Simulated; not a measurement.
# EuCd: what the fields show

```yaml
crystal:
  lattice:
    - [0.00000, -3.94262, -3.94262]
    - [0.00000, 3.94262, -3.94262]
    - [3.90136, 0.00000, 0.00000]
  atoms:
    - { symbol: Eu, position: [0.00000, 0.00000, 0.00000] }
    - { symbol: Cd, position: [0.50000, 0.00000, 0.50000] }
    - { symbol: Eu, position: [0.50000, 0.50000, 0.00000] }
    - { symbol: Cd, position: [0.00000, 0.50000, 0.50000] }
```

Space group P4/mmm; started from the CsCl prototype, which need not be the ambient phase; no Hubbard U on the f states and no spin–orbit coupling; spin-polarised.

Level of theory: DFT r2SCAN, scalar-relativistic, plane waves, PAW.

The density is the valence pseudo-density of a PAW calculation; it isn't the true density close to the nuclei.

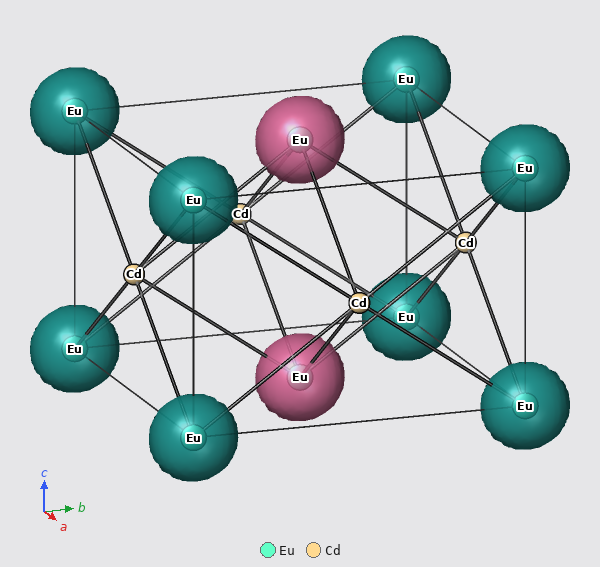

Figure 1. Isosurfaces of the spin density (up minus down) at +1 (teal) and −1 e/Å³ (pink), seen slightly off an axis. Sticks mark near contacts.

Describe the spin distribution.

The largest spin moments sit on Eu: +7.0 μB and −7.0 μB in one cell of 4 atoms: antiferromagnetic in this solution, which needn't be the ground state, with some nearest magnetic neighbours parallel and some opposed. The cell of the calculation (4 atoms) carries 0.0 μB of net spin moment.

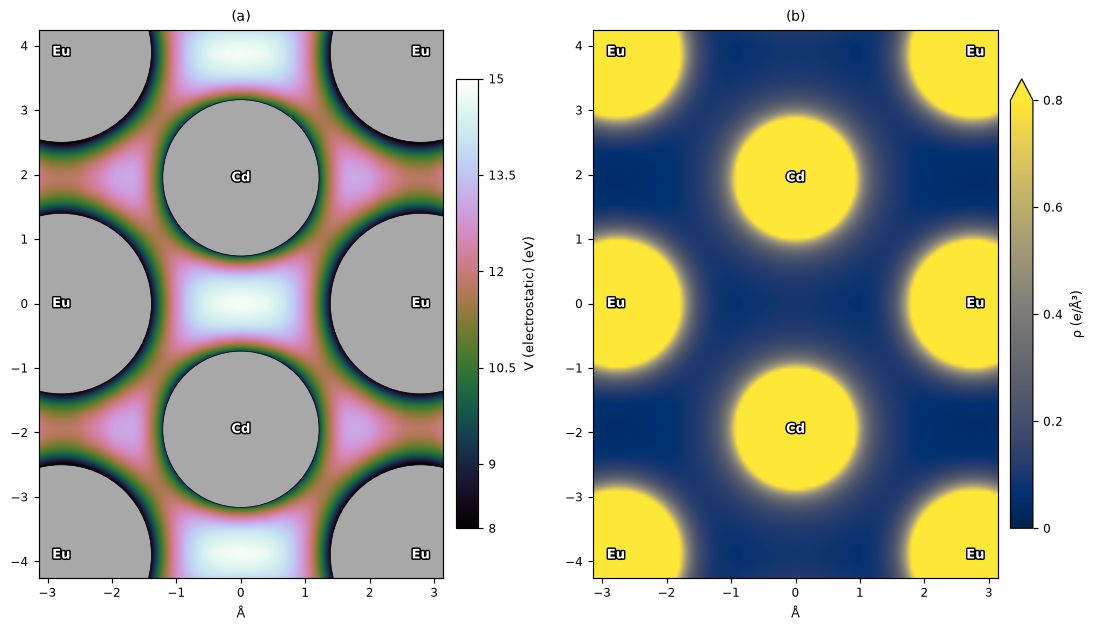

Figure 2. (a) electrostatic potential energy of an electron; (b) valence electron density on the (010) plane of the conventional cell. Grey discs cover the atomic cores in the potential map.

What does the map show?

Atoms in the plane: Eu and Cd.
Eu–Cd (3.40 Å): the density is about 0.11 e/Å³ at the midpoint.
Between the atoms the lowest density in this plane is 0.05 e/Å³.
Outside the cores the potential energy rises away from the atoms and is highest about 1.9 Å from the nearest atoms; its zero is arbitrary.

Metal or insulator at this level of theory?

It is gapless in this calculation (a metal or semimetal).

Timing: the r2SCAN single point behind this (4 atoms in its input) took 81 s of wall time on 2 threads of Arm Neoverse V2, with a peak memory of 1.3 GiB. Launch command: `dft run input.yaml --threads 2 --pin off --max-ram 2662MiB --backend cpu --events-out ev --progress --plain --runs-dir out`. The host was shared with other jobs. The program was a development build.
